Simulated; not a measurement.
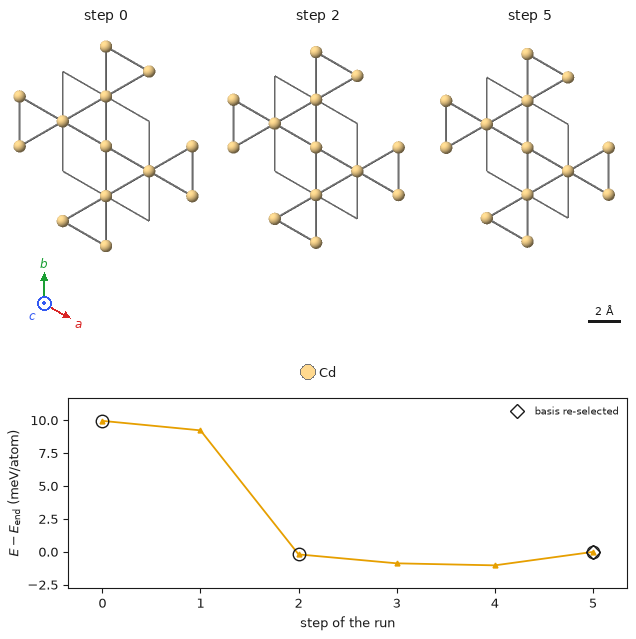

Frames of a relaxation of a free-standing layer of Cd (a generated structure, set up in P6/mmm), marked on the history of the run. A ball-and-stick model of the cell of the calculation, outlined in the plane, without the vacuum, seen along the c axis.

These are results of an electronic-structure code, DFT PBE, scalar-relativistic, plane waves, PAW, not measurements. (plane-wave cutoff 420 eV; k-point mesh 12 × 12 × 1; occupations gaussian; smearing width 0.1 eV; no spin polarisation; cell and atoms relaxed; force threshold 0.01 eV/Å; at most 80 steps)

> Describe the path.

The atoms keep their places relative to the cell and the layer's centre (all moves are under 0.005 Å). In the plane the drawn cell goes a 6.279 → 5.906 Å (−5.9 %), b 6.279 → 5.906 Å (−5.9 %). Some distances before and after: Cd–Cd 3.139 → 2.953 Å. The energy falls by 10.0 meV per atom in 4 accepted moves (5 points after the start). All forces vanish by symmetry, so only the cell relaxes. The SCF was repeated once at an unchanged geometry on a basis and grid sized afresh for the cell, which shifted the energy by 1.0 meV per atom at most. Energy changes below include the shifts from bases selected anew. From step 0 to 2: energy −10.1 meV per atom. From step 2 to 5: energy +0.2 meV per atom.

Time and hardware: the PBE cell relaxation behind this (3 atoms in its input) took 1.9 min of wall time on one thread of Intel Xeon 6975P-C (Granite Rapids), with a peak memory of 1 GiB. The command was `dft run input.yaml --threads 1 --pin off --max-ram 2048MiB --backend cpu --events-out ev --progress --plain --runs-dir out`. The host was shared, so the time is rough. The program was a development build.
